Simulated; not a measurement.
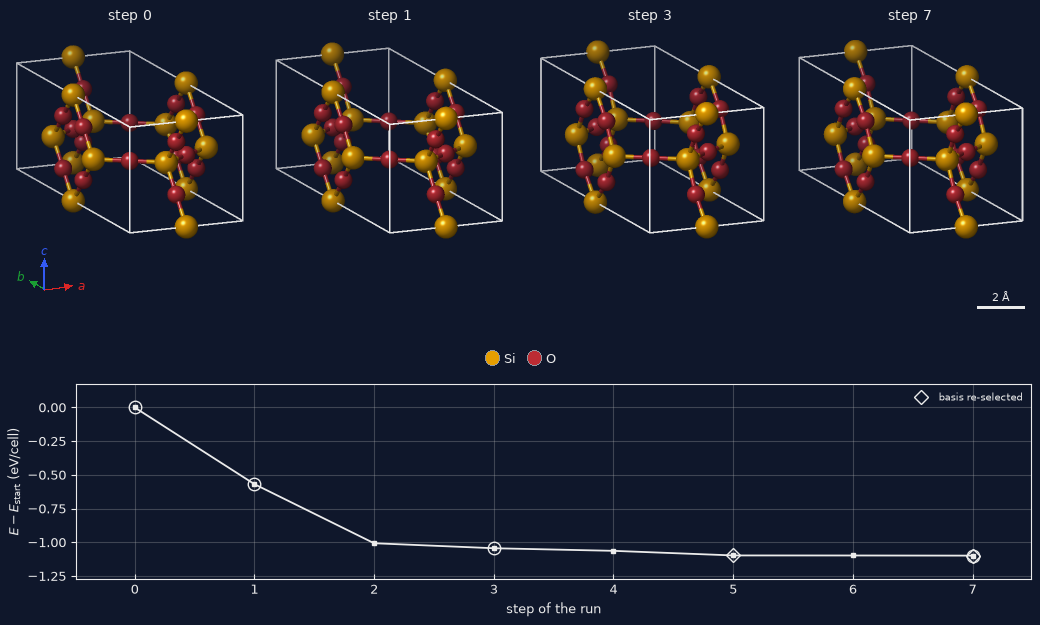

Frames of a relaxation of solid SiO₂ (a generated structure, set up in Cmmm) (coarse preliminary run), marked on the history of the run. A ball-and-stick model of the conventional cell (2 times the calculation's cell), seen slightly off an axis. Lengths and directions refer to the drawn axes.

These are results of DFT PBE, scalar-relativistic, plane waves, PAW, not measurements. Settings: plane-wave cutoff 420 eV; k-point mesh 4 × 4 × 4; occupations gaussian; smearing width 0.1 eV; no spin polarisation; cell and atoms relaxed; force threshold 0.04 eV/Å; at most 70 steps.

**What happens along the run?**

The largest moves relative to the cell, 0.15 Å, are those of O atoms. By element the largest moves are O 0.15 Å, Si 0.06 Å. The drawn cell changes as follows: a 5.324 → 5.304 Å (−0.4 %), b 12.301 → 12.009 Å (−2.4 %), c 4.716 → 5.028 Å (+6.6 %); the volume changes by +3.7 %. Among the contacts that change: O–Si 1.609 → 1.662 Å, O–Si 1.598 → 1.617 Å. Bond angles that change, for instance: O–Si–O 94.2° → 113.3°, Si–O–Si 180.0° → 167.7°, O–Si–O 94.2° → 88.7°. The space group stays Cmmm (No. 65). After 5 accepted moves (7 points after the start) the energy has fallen by 1.098 eV per cell of the calculation. Largest force component: 2.7 eV/Å at the start, 0.032 eV/Å at the end. The pressure goes from 8.22 to 0.02 GPa. The SCF was repeated twice at an unchanged geometry on a basis and grid sized afresh for the cell, which shifted the energy by 34.1 meV per cell of the calculation at most. Energy changes below include the shifts from bases selected anew. From step 0 to 1: O atoms move most (0.03 Å), volume +2.2 %, energy −0.568 eV per cell of the calculation. From step 1 to 3: O atoms move most (0.13 Å), volume +1.4 %, energy −0.475 eV per cell of the calculation. From step 3 to 7: volume +0.1 %, energy −54.7 meV per cell of the calculation.

The PBE cell relaxation behind this (9 atoms in its input) took 24 s of wall time on one thread of AMD EPYC 9R45 (Zen 5), with a peak memory of 0.47 GiB. The command was `dft run input.yaml --threads 1 --pin off --max-ram 2560MiB --backend cpu --events-out ev --progress --plain --runs-dir out`. The host was shared with other jobs. The program was a development build.
